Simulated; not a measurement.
System: ZrO₂, space group Fm-3m (No. 225) (cell built by us, not taken from a database).

The given structure:
```
CELL_PARAMETERS angstrom
0.00000 2.54378 2.54378
2.54378 0.00000 2.54378
2.54378 2.54378 0.00000
ATOMIC_POSITIONS crystal
Zr 0.50000 0.50000 0.50000
O 0.75000 0.75000 0.75000
O 0.25000 0.25000 0.25000
```

Method: harmonic phonon frequencies at the irreducible points of a q mesh with atoms at rest in the given cell, q in fractions of the reciprocal cell vectors, no long-range term at q = 0, imaginary frequencies are negative, the first points where there are many; plane waves with PAW datasets. Level: PBE with D3(BJ), no spin polarisation.

```tsv
setting	value
wave cutoff	420 eV
k mesh	8×8×8
occupations	fixed
pressure	0 GPa
phonon method	linear response
q mesh	4×4×4
```

Describe the result: the phonon frequencies at several wave vectors (in fractions of the reciprocal vectors of the given cell).

Two modes are imaginary at (0 −0.5 −0.5) and (0.25 −0.5 −0.25), the softest at 210.4i cm⁻¹, so the structure is dynamically unstable. The highest mode among the wave vectors computed lies at 676.1 cm⁻¹, at (0 −0.5 −0.5) (at the zone centre itself the field of polar modes is left out).

```tsv
at	frequency (cm⁻¹)
(0 0 0)	0.0
(0 0 0)	0.0
(0 0 0)	0.0
(0 0 0)	238.4
(0 0 0)	238.4
(0 0 0)	238.4
(0 0 0)	562.6
(0 0 0)	562.6
(0 0 0)	562.6
(0 0 0.25)	101.2
(0 0 0.25)	101.2
(0 0 0.25)	189.6
(0 0 0.25)	310.5
(0 0 0.25)	310.5
(0 0 0.25)	522.9
(0 0 0.25)	538.1
(0 0 0.25)	538.1
(0 0 0.25)	619.7
(0 0 -0.5)	115.3
(0 0 -0.5)	115.3
(0 0 -0.5)	252.7
(0 0 -0.5)	391.6
(0 0 -0.5)	391.6
(0 0 -0.5)	496.8
(0 0 -0.5)	496.8
(0 0 -0.5)	502.3
(0 0 -0.5)	576.4
(0 0.25 0.25)	96.7
(0 0.25 0.25)	96.7
(0 0.25 0.25)	245.9
(0 0.25 0.25)	245.9
(0 0.25 0.25)	261.7
(0 0.25 0.25)	418.2
(0 0.25 0.25)	558.8
(0 0.25 0.25)	558.8
(0 0.25 0.25)	659.3
(0 0.25 -0.5)	118.7
(0 0.25 -0.5)	159.2
(0 0.25 -0.5)	229.9
(0 0.25 -0.5)	278.2
(0 0.25 -0.5)	337.6
(0 0.25 -0.5)	354.8
(0 0.25 -0.5)	528.2
(0 0.25 -0.5)	553.7
(0 0.25 -0.5)	643.9
(0 0.25 -0.25)	116.8
(0 0.25 -0.25)	148.0
(0 0.25 -0.25)	223.8
(0 0.25 -0.25)	254.9
(0 0.25 -0.25)	414.6
(0 0.25 -0.25)	441.4
(0 0.25 -0.25)	461.4
(0 0.25 -0.25)	569.9
(0 0.25 -0.25)	623.4
(0 -0.5 -0.5)	-210.4
(0 -0.5 -0.5)	123.8
(0 -0.5 -0.5)	123.8
(0 -0.5 -0.5)	294.4
(0 -0.5 -0.5)	294.4
(0 -0.5 -0.5)	350.1
```
(the first 60 of 72 rows)

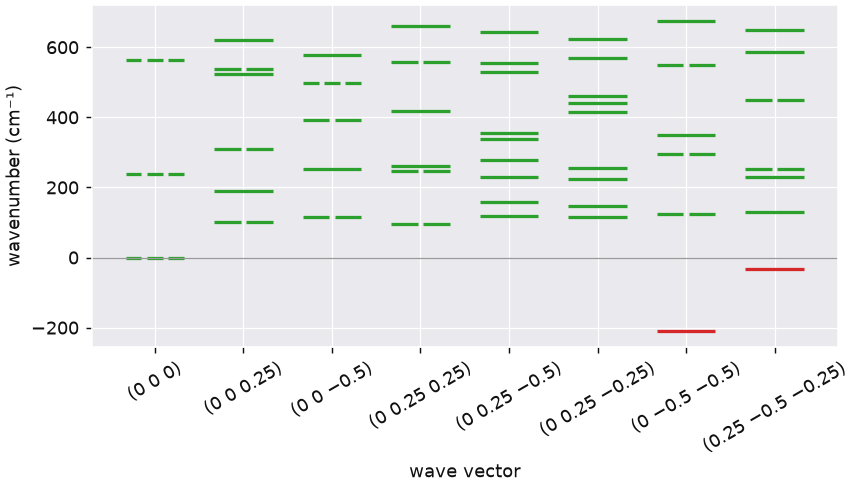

Imaginary frequencies are drawn as negative.

Limits of the calculation: vibrations at or below zero.

Cost: the PBE+D3(BJ) phonon run behind this took 2.4 min (wall time) on one thread of Intel Xeon 6975P-C (Granite Rapids), with a peak memory of 1 GiB. The command was `dft run input.yaml --threads 1 --pin off --max-ram 2048MiB --backend cpu --events-out ev --progress --plain --runs-dir out`. The host was shared with other jobs. The program was a development build.
